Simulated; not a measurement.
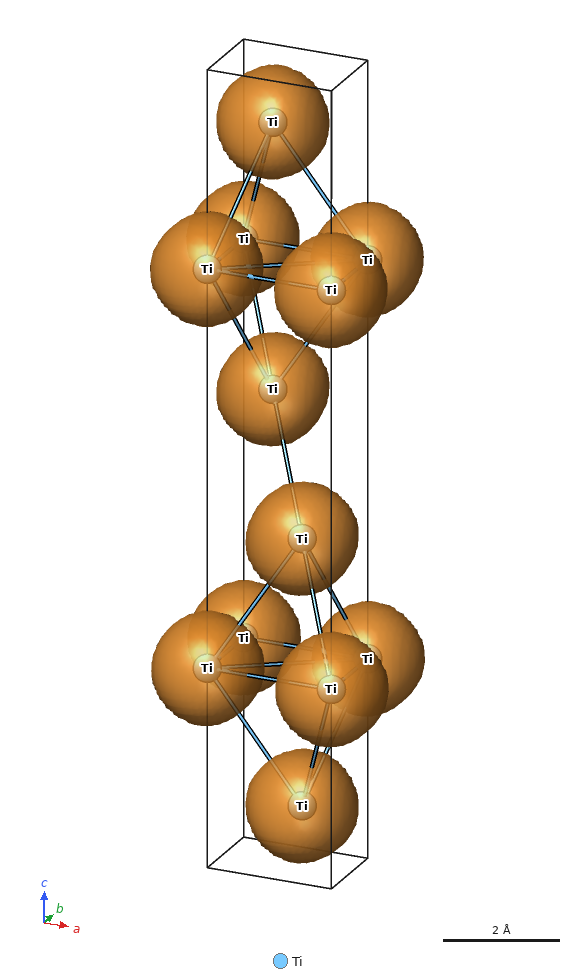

Ti. Isosurface of the valence charge density (pseudo) at 0.4 e/Å³ (orange), seen slightly off an axis. Sticks mark near contacts.

Space group P6₃/mmc; a generated structure, not necessarily the stable one; computed without spin polarisation.

All numbers below come from an electronic-structure code, DFT r2SCAN, scalar-relativistic, plane waves, PAW.

In a PAW calculation such maps are meaningful between the atoms, not at the nuclei.

### Which contacts does the surface bridge?

At this value the density breaks into separate islands; it holds about 75 % of the electrons treated as valence (semicore included). It bridges none of the near contacts. It is pinched off along the shortest Ti–Ti (2.88 Å) and Ti–Ti (2.92 Å) contacts. On the grid the lowest density along these lines, outside the cores, is 0.2 e/Å³ (Ti–Ti, 2.88 Å) and 0.19 e/Å³ (Ti–Ti, 2.92 Å).

### Does the calculation give a band gap?

It has no gap at the Fermi level at this level of theory.

Run time: the r2SCAN cell relaxation behind this (6 atoms in its input) took 2.7 min of wall time on one thread of Intel Xeon 6975P-C (Granite Rapids), with a peak memory of 0.99 GiB. The host was shared with other jobs. The program was a development build.
